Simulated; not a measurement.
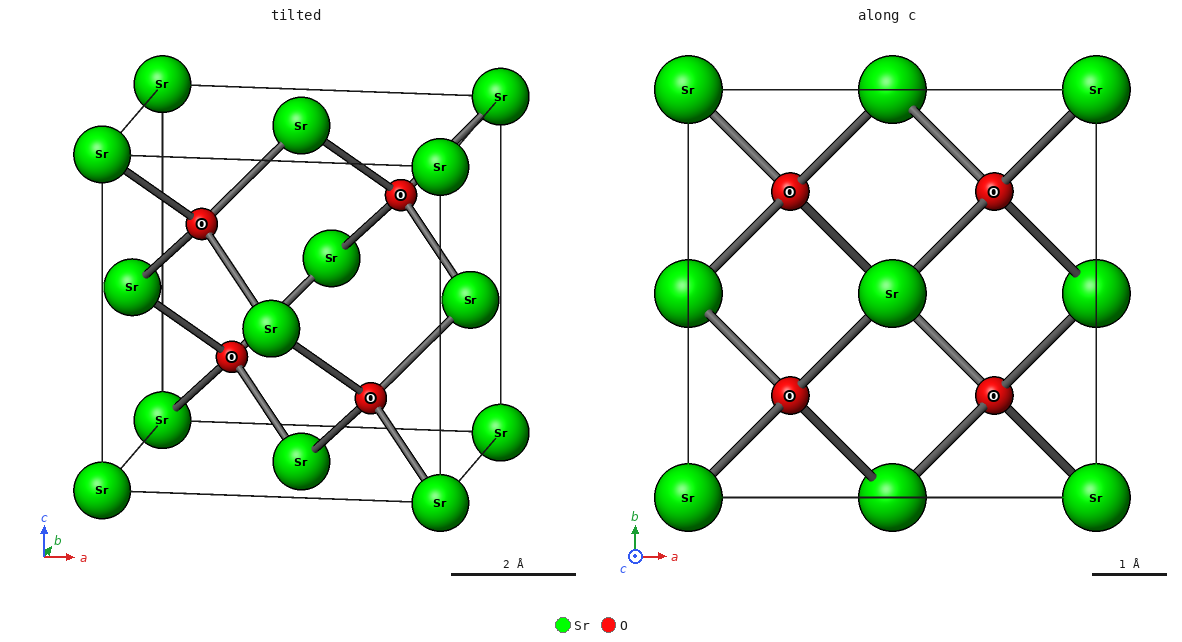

A ball-and-stick rendering, viewed slightly off an axis and along the c axis. The conventional unit cell is drawn as a box.

SrO, zinc blende (sphalerite type), space group F-43m (No. 216), a = 5.585 Å, b = 5.585 Å, c = 5.585 Å, α = 90.00°, β = 90.00°, γ = 90.00°. The starting point was a structure type filled with these elements by a generator (whether the compound takes this form wasn't checked). Earlier steps of the study may have refined or changed the cell and positions. The program was used for an electronic-structure calculation on it.

This one geometry was computed with an electronic-structure code (DFT, plane waves, PAW) at three levels of theory: PBE, r2SCAN and HSE06. It was relaxed beforehand with r2SCAN.

Q: How does the band gap change with the level of theory?

A: PBE: a gap of 2.52 eV, indirect; r2SCAN: a gap of 2.89 eV, indirect; HSE06: a gap of 3.85 eV, indirect.

Q: Collect the results in a table.

A:
| level | cutoff (eV) | k-mesh of the run's cell | gap (eV) | pressure (GPa) |
| --- | --- | --- | --- | --- |
| PBE | 420 | 8×8×8 | 2.52 | 1.0 |
| r2SCAN | 500 | 8×8×8 | 2.89 | 0.0 |
| HSE06 | 420 | 6×6×6 | 3.85 | -0.3 |

Gaps are taken on the k-mesh, the band path or extra points of each run.

Wall-clock times with 2 atoms in the input: PBE single point, 3.5 s; r2SCAN single point, 6.6 s; HSE06 single point, 2.1 min. They ran on 2 threads (processor not recorded). Launch command: `dft run input.yaml --threads 2 --pin off --max-ram 2211MiB --backend cpu --events-out ev --progress --plain --runs-dir out`. The times give a sense of scale, and aren't a controlled comparison. The program was a development build.
